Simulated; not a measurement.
SiO2: several calculations on one system

### Relaxation

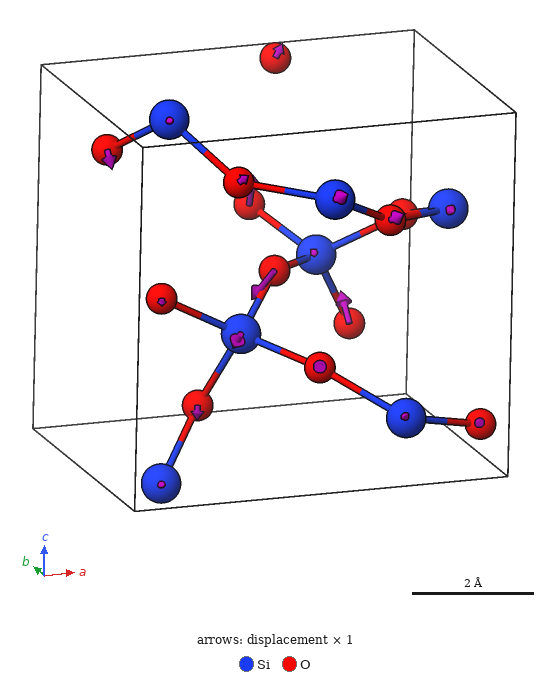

This is a relaxation of an amorphous cell of composition SiO$_{2}$ (coarse preliminary run). The starting structure is drawn; purple arrows show the displacements (the part carried along by the change of the cell is left out), at their true length.

Style: ball-and-stick. Shown: the cell of the calculation (origin shifted), slightly off an axis.

Case: the last frame of the dynamics.

Theory: DFT PBE, scalar-relativistic, plane waves, PAW. Set-up: plane-wave cutoff 420 eV; k-point mesh 1 × 1 × 1; occupations gaussian; smearing width 0.1 eV; mesh shifted by (0.25, 0.25, 0.25); no spin polarisation; cell and atoms relaxed; force threshold 0.04 eV/Å; at most 70 steps.

Question: Atoms of which element are displaced furthest, and by how much?

Answer: Oxygen: up to 0.78 Å, against 0.41 Å for silicon.

Question: Describe the change and its energy.

Answer: Over 10 accepted moves (12 points after the start) the energy falls by 3.670 eV per cell of the calculation. Largest force component left free by the constraints: 2.6 eV/Å at the start, 0.0046 eV/Å at the end. The pressure goes from 2.03 to 0.06 GPa. The SCF was repeated twice at an unchanged geometry on a basis and grid sized afresh for the cell, which shifted the energy by 0.326 eV per cell of the calculation at most. An O atom moves most relative to the cell: 0.78 Å roughly along [−2 2 −3]. By element the largest moves are O 0.78 Å, Si 0.41 Å. The drawn cell changes as follows: a 6.350 → 6.074 Å (−4.3 %), b 6.482 → 6.604 Å (+1.9 %), c 6.335 → 7.124 Å (+12.4 %), α 94.7° → 89.8°, β 87.1° → 80.1°, γ 93.1° → 91.3°; the volume changes by +8.6 %. Among the contacts that change: O–Si 1.714 → 1.629 Å, O–Si 1.690 → 1.619 Å, O–Si 1.582 → 1.629 Å, O–Si 1.667 → 1.635 Å. Among the angles between lasting bonds that change: Si–O–Si 132.9° → 159.7°, Si–O–Si 120.7° → 142.0°, O–Si–O 127.5° → 108.9°.

Limits of the set-up: the periodic images lie only 6.3 Å apart, so the values are limited by the cell's size.

### Dynamics

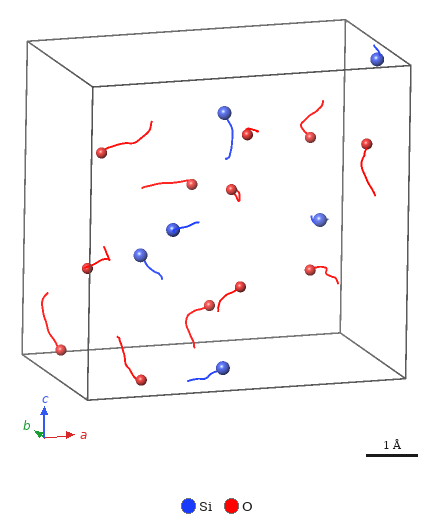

A Born-Oppenheimer molecular dynamics run of an amorphous cell of composition SiO$_{2}$ (18 atoms in the cell), 48 fs long. Lines trace each atom's path, in the colour of its element; spheres stand at the starting positions. Seen slightly off an axis in the simulation cell.

These are results of DFT PBE, scalar-relativistic, plane waves, PAW, not measurements. Settings: plane-wave cutoff 320 eV; k-point mesh 1 × 1 × 1; Fermi-Dirac smearing 0.293 eV; volume 0.96 times that of the reference cell; set temperature 3400 K; time step 2 fs.

> What do the traces tell about the motion?

In the second half of the run the atoms are, in the root-mean-square, this far from where they began (common drift taken out): O 0.74 Å, Si 0.59 Å. The heavy atoms stay within a fraction of a molecule's size of their starting places; so short a run doesn't tell a liquid from a solid. Bond changes: 3 O–Si bonds form between 32 fs and 48 fs; one O–O bond forms at about 38 fs. Over the second half the temperature averages 5185 K (spread ±741 K). That is above the set 3400 K, because the structure releases potential energy faster than the thermostat removes it. The potential energy still changes at the end, so equilibrium isn't shown. The potential energy in the second half lies on average 584 meV per atom below the first frame. The mean pressure there is −0.9 GPa.

Limits of the set-up: the cutoff lies below the recommended one; the periodic images lie only 6.3 Å apart, so the values are limited by the cell's size.

### Dynamics

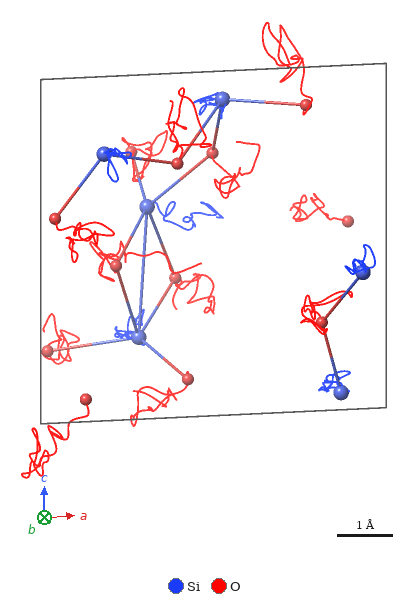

A Born-Oppenheimer molecular dynamics run of an amorphous cell of composition SiO2 (18 atoms in the cell), 354 fs long. It starts from the last geometry of an earlier run, with fresh velocities. Lines trace each atom's path, in the colour of its element; spheres stand at the starting positions. Seen along the b axis in the simulation cell.

The calculation used an electronic-structure code, DFT PBE, scalar-relativistic, plane waves, PAW. Run with plane-wave cutoff 420 eV; k-point mesh 1 × 1 × 1; Fermi-Dirac smearing 0.211 eV; volume 0.96 times that of the reference cell; set temperature 2450 K; time step 2 fs.

Q: How do the atoms move?

A: In the second half of the run the atoms are, in the root-mean-square, this far from where they began (common drift taken out): O 0.87 Å, Si 0.57 Å. Against the typical shortest distance between atoms in the first frame, about 1.6 Å these are large excursions, but over 354 fs one can't yet tell strong vibration from the start of diffusion. 4 of the 18 free atoms end more than three quarters of that spacing from the start. Bond changes: one Si–Si bond breaks at about 126 fs; one O–Si bond forms at about 232 fs. The mean temperature in the second half is 2652 K (standard deviation 250 K). The potential energy in the second half lies on average 233 meV per atom below the first frame. The first frame is far from relaxed (forces up to 13.4 eV/Å), so much of the motion is the structure settling. The mean pressure there is 7.8 GPa.

Limits of the set-up: the periodic images lie only 6.3 Å apart, so the values are limited by the cell's size.

The run took 5.2 min on 2 threads of Intel(R) Xeon(R) Processor @ 2.50GHz (Skylake/Cascade Lake), on a shared host, peak memory 0.38 GiB.
